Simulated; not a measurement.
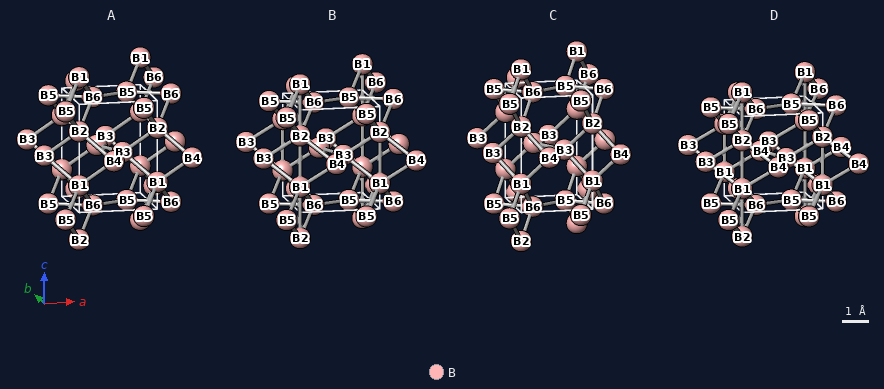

4 geometries from one relaxation of solid B (a generated structure, set up in P4_2/m) (coarse preliminary run), in shuffled order. A ball-and-stick model of the cell of the calculation, seen slightly off an axis.

Level of theory: DFT PBE, scalar-relativistic, plane waves, PAW. Set-up: plane-wave cutoff 420 eV; k-point mesh 6 × 6 × 4; occupations gaussian; smearing width 0.1 eV; no spin polarisation; cell and atoms relaxed; force threshold 0.04 eV/Å; at most 70 steps.

### Put them in the order of the run, from the start to the converged end.

C, A, B, D. They are steps 0, 2, 3, 11, at +509 meV per atom, +66.1 meV per atom, +36.5 meV per atom relative to the last. The largest moves relative to the cell, 0.18 Å, are those of B3, B4, B5 and B6. B3 goes along [−3 1 0]. The drawn cell changes as follows: a = b 2.886 → 3.252 Å (+12.7 %), c 4.619 → 3.875 Å (−16.1 %); the volume changes by +6.5 %. Among the contacts that change: B1–B2 2.309 → 1.937 Å, B3–B5 2.626 → 2.293 Å, B3–B4 1.639 → 1.794 Å, B1–B3 1.668 → 1.810 Å. Among the angles between lasting bonds that change: B1–B3–B2 87.6° → 64.7°, B3–B1–B4 92.4° → 115.3°, B4–B3–B4 115.7° → 134.4°. The space group stays P4_2/m (No. 84). After 8 accepted moves (11 points after the start) the energy has fallen by 509 meV per atom. The largest force component goes from 3.6 to 0.0042 eV/Å. Pressure: 53.77 GPa at the start and 0.03 GPa at the end. The line search rejected the trial step at point 5 of the run, counted from 0. The SCF was repeated twice at an unchanged geometry on a basis and grid sized afresh for the cell, which shifted the energy by 8.6 meV per atom at most.

Timing: the PBE cell relaxation behind this (6 atoms in its input) took 45 s of wall time on one thread of Intel Xeon at 2.5 GHz (Skylake/Cascade Lake), with a peak memory of 0.33 GiB. The command was `dft run input.yaml --threads 1 --pin off --max-ram 2560MiB --backend cpu --events-out ev --progress --plain --runs-dir out`. The host was shared with other jobs. The program was a development build.
